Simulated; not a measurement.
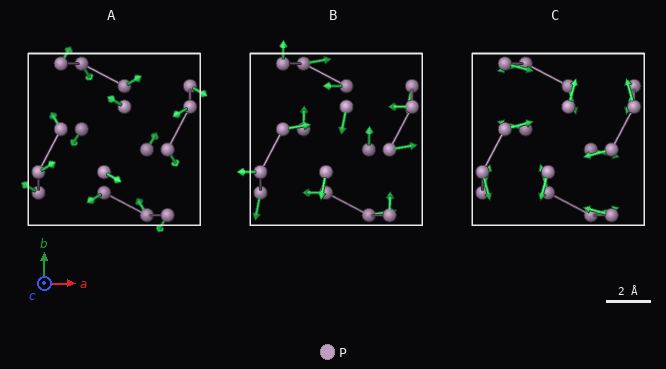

Modes of crystalline P (a generated structure), space group I-42d (No. 122), at the zone centre (one member of each degenerate set). Displacements are drawn as green arrows; their common scale and sign are arbitrary. Style: ball-and-stick. Shown: the conventional cell (2 times the calculation's cell), along the c axis. Lengths and directions refer to the drawn axes.

Computed with an electronic-structure code, DFT PBE, scalar-relativistic, plane waves, PAW.

Frequencies are those without the non-analytic (LO–TO) term.

Q: Which are infrared-active and which Raman-active?

A: A is A₂, silent by symmetry (neither infrared- nor Raman-active) (211 cm⁻¹). B is E, infrared- and Raman-active by symmetry (389 cm⁻¹). C is A₁, Raman-active by symmetry (401 cm⁻¹).

Time and hardware: the PBE phonon run behind this needed 4.3 min of wall time on 4 threads of Intel Xeon 6975P-C (Granite Rapids), with a peak memory of 2.9 GiB. The host was shared, and the program was a development build.
